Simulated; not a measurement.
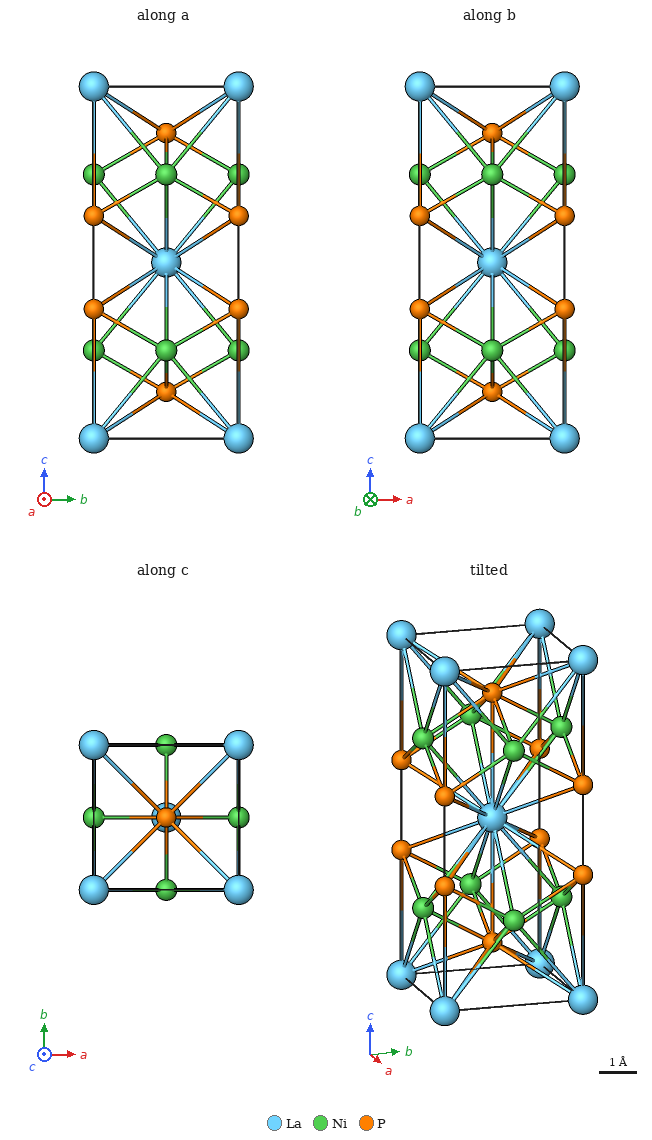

We look at a ball-and-stick model of the crystal along the a axis, along the b axis, along the c axis and slightly off an axis. The wireframe shows the conventional unit cell.

Lattice parameters: a = 4.004 Å, b = 4.004 Å, c = 9.729 Å, α = 90.00°, β = 90.00°, γ = 90.00°. Put a along x and b in the xy plane.

Q: From the views, write a POSCAR file, with free fractional coordinates to two decimals.

A:
```
La Ni P
1.0
     4.004    0.000    0.000
     0.000    4.004    0.000
     0.000    0.000    9.729
La Ni P
2 4 4
Direct
  0.00 0.00 0.00
  0.50 0.50 0.50
  0.00 0.50 0.25
  0.50 0.00 0.25
  0.50 0.00 0.75
  0.00 0.50 0.75
  0.00 0.00 0.37
  0.50 0.50 0.13
  0.50 0.50 0.87
  0.00 0.00 0.63
```

The initial geometry was a structure type filled with these elements by a generator (whether the compound takes this form wasn't checked). The geometry comes from a coarse first relaxation with DFT PBE, scalar-relativistic, plane waves, PAW.

Run time: the PBE cell relaxation behind this (5 atoms in its input) took 8.1 s of wall time on 8 threads of Arm Neoverse V1, with a peak memory of 0.6 GiB. The host was shared, so the time is rough. The program was a development build.
